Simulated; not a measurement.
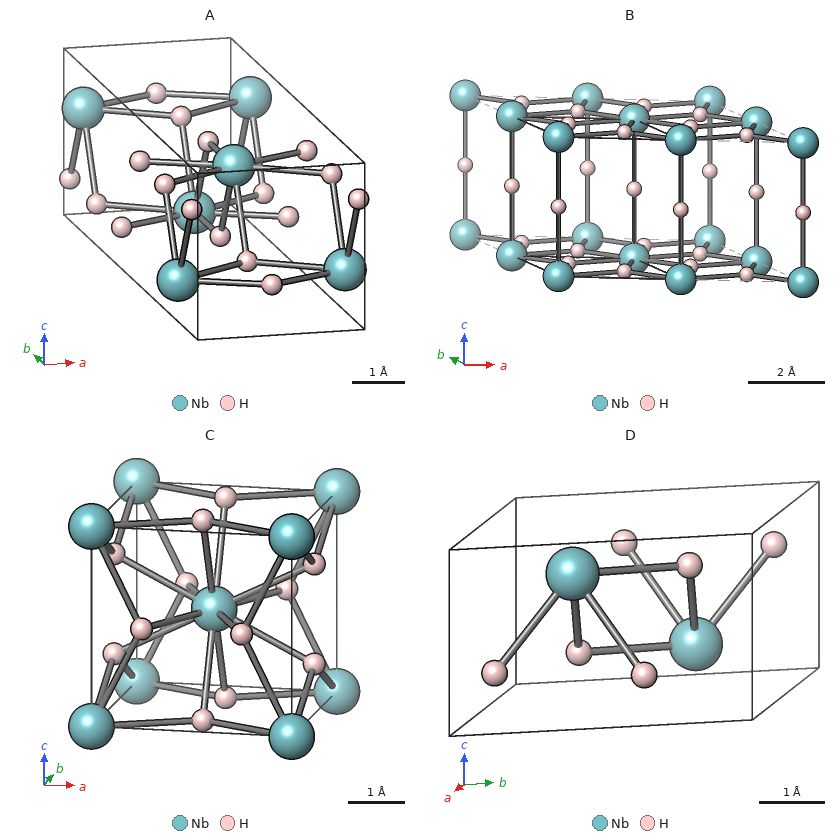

Four structures of NbH₃, each relaxed to rest (conventional cells in solid outline, small ones repeated, each panel with its own scale). Method: DFT PBE, scalar-relativistic, plane waves, PAW, without spin polarisation.

Name the structure in each panel.

Answer. A: 16 atoms a cell on a base-centred orthorhombic lattice, Cmcm; B: 4 atoms a cell on a primitive hexagonal lattice, P6/mmm; C: Cr₃Si (A15) type, Pm-3n; D: 8 atoms a cell on a primitive hexagonal lattice, P6_3/m.

Rank them by energy, lowest first.

Answer. A, then D (+22 meV/atom), C (+156 meV/atom) and B (+215 meV/atom), energies at zero smearing.

Collect the results in a table.

Answer.
| panel | structure | E − E(lowest) (meV/atom) | volume (Å³/atom) | gap (eV) |
| --- | --- | --- | --- | --- |
| A | Cmcm | 0 | 7.2 | metal |
| D | P6_3/m | 22 | 7.8 | metal |
| C | Pm-3n | 156 | 6.3 | metal |
| B | P6/mmm | 215 | 8.8 | metal |

Some of these may be structure types tried for this composition rather than known phases, and the most stable form need not be among them. Gaps are taken on the k-mesh, the band path or extra points of each run.

Timing: 4 timed runs behind this (PBE cell relaxation; inputs of 4 to 8 atoms) took 7.7 to 52 s of wall time each, on one thread of Intel Xeon 6975P-C (Granite Rapids). Launch command: `dft run input.yaml --threads 1 --pin off --max-ram 2560MiB --backend cpu --events-out ev --progress --plain --runs-dir out`. The hosts were shared, so the times are rough. The program was a development build.
